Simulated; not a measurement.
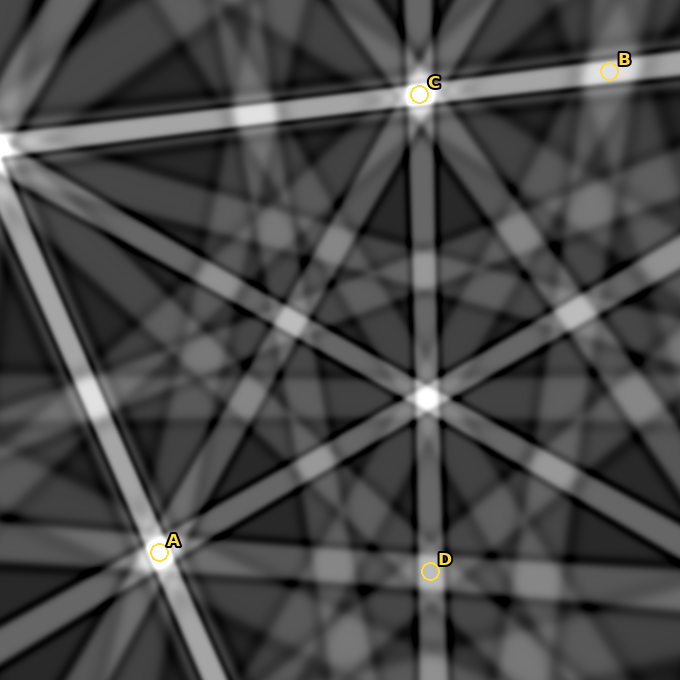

Simulated Kikuchi (electron backscatter) pattern at 20 kV: kinematic bands of width 2θ(Bragg) in gnomonic projection, seen from the camera side; the frame spans ±37° from its centre. Crystal: Ti, space group Pm-3m (No. 221), a = 2.63 Å. Structure: the input geometry of an electronic-structure calculation (not necessarily at equilibrium); the starting structure was generated, so it need not be a known form of this composition.

Pole A is [011] and pole B is [210].

Question: Index the poles C and D.

Answer: C is [110], 60.0° from A and 18.4° from B. D is [112], 30.0° from A and 56.8° from B.

Question: Which band joins B and C, and how wide is it?

Answer: It comes from the planes common to both zones. The strongest order is 0 0 1 with d = 2.632 Å, so the band is 2θ = 1.9° wide (λ = 0.0859 Å). Other orders of the same planes (0 0 2) lie on the same centre line with other widths.

Cost: a run of the calculation behind this took 28 s on 2 threads of Intel Xeon Platinum 8488C (Sapphire Rapids), with a peak memory of 0.63 GiB. The host was shared with other jobs. The program was a development build.
